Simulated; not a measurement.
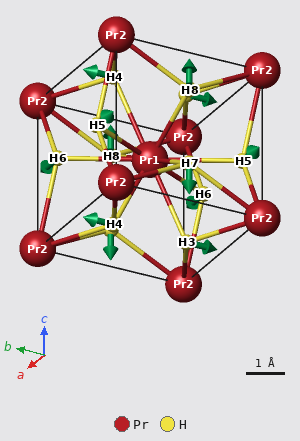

One vibrational mode of crystalline PrH3 (a generated structure) at the zone centre. Displacements are drawn as green arrows; their common scale and sign are arbitrary. Style: ball-and-stick. Shown: the cell of the calculation, from a free direction.

The calculation used an electronic-structure code, DFT PBE, scalar-relativistic, plane waves, PAW; 4f electrons in the core of a trivalent norm-conserving potential.

Input
```yaml
crystal:
  lattice:
    - [4.3742367088, 0.0, 0.0]
    - [0.0, 4.3742367088, 0.0]
    - [0.0, 0.0, 4.3742367088]
  atoms:
    - { symbol: Pr, position: [0.5, 0.5, 0.5] }
    - { symbol: Pr, position: [0.0, 0.0, 0.0] }
    - { symbol: H, position: [0.5, 0.25, 0.0] }
    - { symbol: H, position: [0.5, 0.75, 0.0] }
    - { symbol: H, position: [0.25, 0.0, 0.5] }
    - { symbol: H, position: [0.75, 0.0, 0.5] }
    - { symbol: H, position: [0.0, 0.5, 0.25] }
    - { symbol: H, position: [0.0, 0.5, 0.75] }
basis:
  ecutwfc: 660
kpoints:
  mp_grid: { grid: [8, 8, 8] }
hamiltonian:
  xc: pbe
  pseudopotentials:
    kind: paw
    paw: { Pr: "pseudopotentials/pbe/nc/lanthanide_3plus/Pr.nc.paw" }
scf:
  occupations: { method: gaussian, width: 0.01 }
output:
  eigenvalues: true
phonons:
  method: dfpt
  eigenvectors: true
  qmesh: [2, 2, 2]
  temperatures: { t_max: 1000, t_step: 100 }
  qpath:
    path:
      - [[0.0, 0.0, 0.0], [0.0, 0.5, 0.0], [0.5, 0.5, 0.0], [0.0, 0.0, 0.0], [0.5, 0.5, 0.5], [0.0, 0.5, 0.0]]
      - [[0.5, 0.5, 0.5], [0.5, 0.5, 0.0]]
    npoints: 8
```

Run as
```bash
dft run input.yaml --threads 1 --pin off --max-ram 2560MiB --backend cpu --events-out ev --progress --plain --runs-dir out
```

Frequencies are those without the non-analytic (LO–TO) term.

What mode is this, and where does it lie in the spectrum?

Answer. This is the A₂g mode at 32.4 THz, optical level 7 of 8, counted from below, silent by symmetry (neither infrared- nor Raman-active). The Pr atoms stay at rest; atoms of one kind move against one another, with no net shift of their sublattice.

Run time: the PBE phonon run behind this needed 19 min of wall time on one thread of Intel Xeon at 2.7 GHz, with a peak memory of 2.1 GiB. The host was shared, and the program was a development build.
